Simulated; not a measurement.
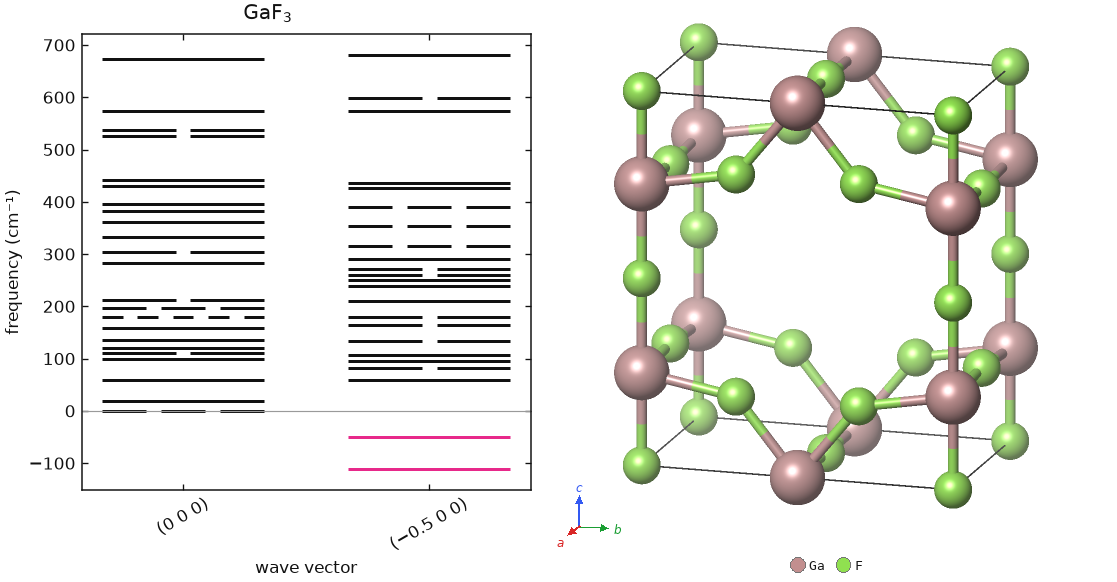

The figure shows the phonon frequencies at several wave vectors (in fractions of the reciprocal vectors of the given cell) for GaF₃, space group Pmmm (No. 47) (cell built by us, not taken from a database). Imaginary frequencies are drawn as negative. The cell is drawn beside the plot.

The given structure:
```
CELL_PARAMETERS angstrom
3.81913 0.00000 0.00000
0.00000 6.31231 0.00000
0.00000 0.00000 7.51721
ATOMIC_POSITIONS crystal
Ga 0.00000 0.00000 0.24775
Ga 0.00000 0.00000 0.75225
Ga 0.00000 0.50000 0.00000
F 0.50000 0.00000 0.26045
F 0.00000 0.00000 0.00000
F 0.00000 0.00000 0.50000
F 0.00000 0.69720 0.20312
F 0.00000 0.30280 0.20312
F 0.50000 0.00000 0.73955
F 0.00000 0.69720 0.79688
F 0.00000 0.30280 0.79688
F 0.50000 0.50000 0.00000
```

Computed with an electronic-structure code: harmonic phonon frequencies at the irreducible points of a q mesh with atoms at rest in the given cell, q in fractions of the reciprocal cell vectors, no long-range term at q = 0, imaginary frequencies are negative, the first points where there are many; plane waves with PAW datasets. Level: PBE, no spin polarisation.

```tsv
setting	value
wave cutoff	420 eV
k mesh	6×4×4
occupations	fixed
pressure	0 GPa
phonon method	linear response
q mesh	2×1×1
```

**What do the frequencies say about stability?**

Imaginary modes appear at (−0.5 0 0), the softest at 111.0i cm⁻¹, so the structure is dynamically unstable.

**What is the highest frequency?**

The highest mode among the wave vectors computed lies at 681.3 cm⁻¹, at (−0.5 0 0) (at the zone centre itself the field of polar modes is left out).

Limits of the calculation: vibrations at or below zero.

The computed values:

```csv
at,frequency (cm⁻¹)
(0 0 0),0.0
(0 0 0),0.0
(0 0 0),0.0
(0 0 0),19.1
(0 0 0),59.8
(0 0 0),98.6
(0 0 0),110.6
(0 0 0),120.0
(0 0 0),120.9
(0 0 0),135.6
(0 0 0),158.6
(0 0 0),179.4
(0 0 0),179.9
(0 0 0),185.8
(0 0 0),185.9
(0 0 0),186.0
(0 0 0),196.3
(0 0 0),197.3
(0 0 0),198.8
(0 0 0),212.0
(0 0 0),214.8
(0 0 0),283.8
(0 0 0),304.8
(0 0 0),310.6
(0 0 0),333.3
(0 0 0),361.2
(0 0 0),381.5
(0 0 0),395.1
(0 0 0),430.6
(0 0 0),441.6
(0 0 0),526.6
(0 0 0),531.1
(0 0 0),536.5
(0 0 0),537.3
(0 0 0),574.4
(0 0 0),673.9
(-0.5 0 0),-111.0
(-0.5 0 0),-49.4
(-0.5 0 0),59.6
(-0.5 0 0),81.6
(-0.5 0 0),82.9
(-0.5 0 0),95.3
(-0.5 0 0),106.7
(-0.5 0 0),133.8
(-0.5 0 0),143.1
(-0.5 0 0),164.4
(-0.5 0 0),169.3
(-0.5 0 0),180.5
(-0.5 0 0),185.5
(-0.5 0 0),209.3
(-0.5 0 0),238.6
(-0.5 0 0),250.4
(-0.5 0 0),260.6
(-0.5 0 0),264.1
(-0.5 0 0),271.4
(-0.5 0 0),275.5
(-0.5 0 0),290.2
(-0.5 0 0),315.1
(-0.5 0 0),321.5
(-0.5 0 0),322.8
```
(the first 60 of 72 rows)

Cost: the PBE phonon run behind this needed 17 min on 4 threads of Arm Neoverse V1, with a peak memory of 2.6 GiB. The command was `dft run input.yaml --threads 4 --pin off --max-ram 8192MiB --backend cpu --events-out ev --progress --plain --runs-dir out`. The host was shared, so the time is rough. The program was a development build.
